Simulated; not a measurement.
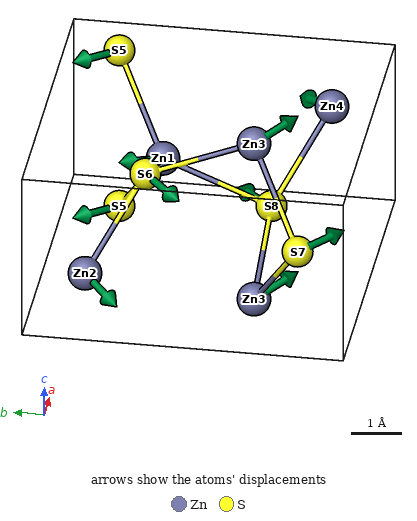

The lowest optical mode of crystalline ZnS (a generated structure), space group P4₁2₁2 (No. 92), at the zone centre. The green arrows give the relative displacements of the atoms. A ball-and-stick model of the cell of the calculation, seen from a free direction.

All numbers below come from DFT PBE, scalar-relativistic, plane waves, PAW. (plane-wave cutoff 420 eV; k-point mesh 4 × 4 × 8; occupations fixed; no spin polarisation)

Frequencies are those without the non-analytic (LO–TO) term.

Q: Is this crystal at a minimum with respect to the drawn distortion?

A: Yes: this softest mode has a real frequency, and so have all others here. That speaks for this wave vector alone: the rest of the zone isn't judged here. This is the B₁ mode at 44 cm⁻¹, the lowest optical level, Raman-active by symmetry. Atoms of one kind move against one another, with no net shift of any sublattice; it mainly bends the S–Zn bonds; the kinetic energy is shared as Zn 64 %, S 36 %.

Run time: the PBE phonon run behind this took 23 min of wall time on one thread of Arm Neoverse V1, with a peak memory of 2.1 GiB. Launch command: `dft run input.yaml --threads 1 --pin off --max-ram 2560MiB --backend cpu --events-out ev --progress --plain --runs-dir out`. The host was shared, and the program was a development build.
